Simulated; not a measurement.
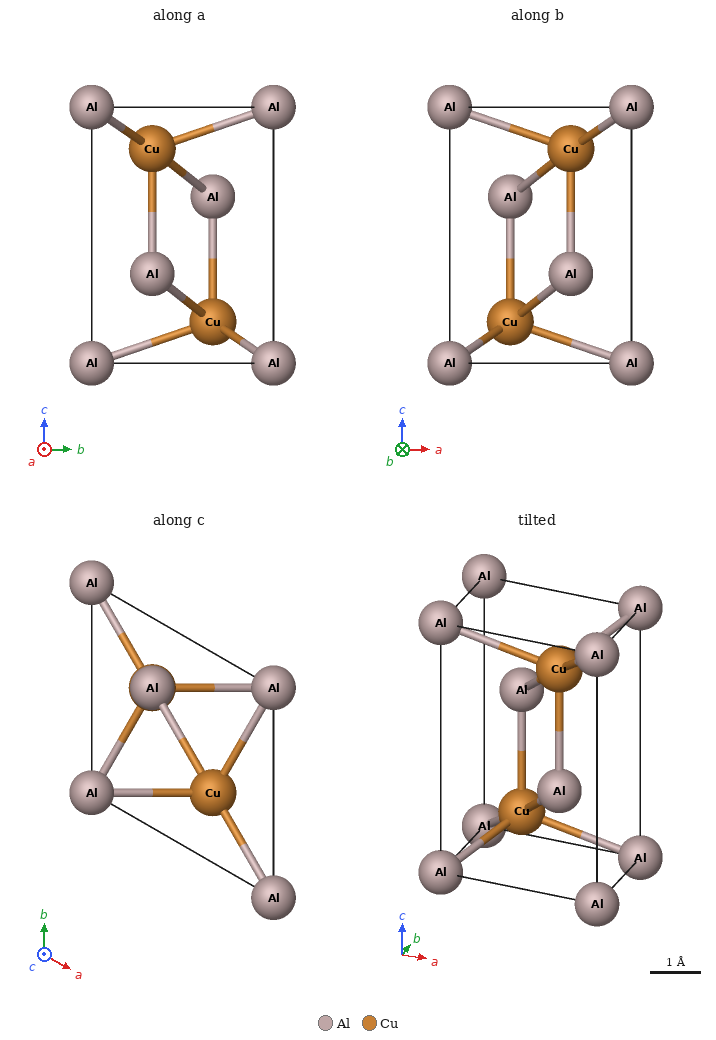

Ball-and-stick representation of a periodic structure, projected along the a axis, along the b axis, along the c axis and slightly off an axis. The frame is the conventional unit cell; atoms at its boundary are shown with their periodic copies.

Lattice parameters: a = 4.272 Å, b = 4.272 Å, c = 5.213 Å, α = 90.00°, β = 90.00°, γ = 120.00°.

### Put the structure into a table of Wyckoff sites, with free fractional coordinates to two decimals.

Space group P-3m1 (No. 164).
```csv
atom,site,x,y,z
Al,1a,0.00,0.00,0.00
Al,2d,0.3333,0.6667,0.65
Cu,2d,0.3333,0.6667,0.16
```

The model was built from a structure type filled with these elements by a generator (whether the compound takes this form wasn't checked). It was relaxed at fixed volume with the program, DFT PBE, scalar-relativistic, plane waves, PAW.

At this level of theory the cell isn't at rest (stretched, at -8 GPa), so its distances can differ from those at equilibrium, the more so the softer the solid.

The PBE fixed-volume relaxation behind this (5 atoms in its input) took 61 s (wall time) on one thread of Arm Neoverse V2, with a peak memory of 0.51 GiB. The host was shared with other jobs. The program was a development build.
